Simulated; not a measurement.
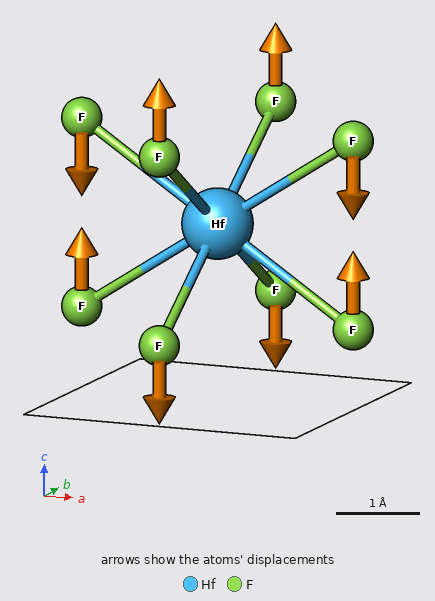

One vibrational mode of a free-standing layer of HfF$_{4}$ (a generated structure) at the zone centre. The orange arrows give the relative displacements of the atoms. Style: ball-and-stick. Shown: the cell of the calculation, outlined in the plane, without the vacuum, slightly off an axis.

Computed with DFT PBE, scalar-relativistic, plane waves, PAW. (plane-wave cutoff 420 eV; k-point mesh 6 × 6 × 1; occupations fixed; no spin polarisation)

Frequencies are those without the non-analytic (LO–TO) term.

Question: What mode is this, and where does it lie in the spectrum?

Answer: This is the B₁g mode at 457 cm⁻¹, optical level 7 of 8, counted from below, Raman-active by symmetry. The Hf atoms stay at rest; all motion is along c of the drawn cell; atoms of one kind move against one another, with no net shift of their sublattice.

The PBE phonon run behind this took 3.8 min of wall time on one thread of Intel Xeon Platinum 8259CL (Skylake/Cascade Lake), with a peak memory of 1.1 GiB. The host was shared with other jobs. The program was a development build.
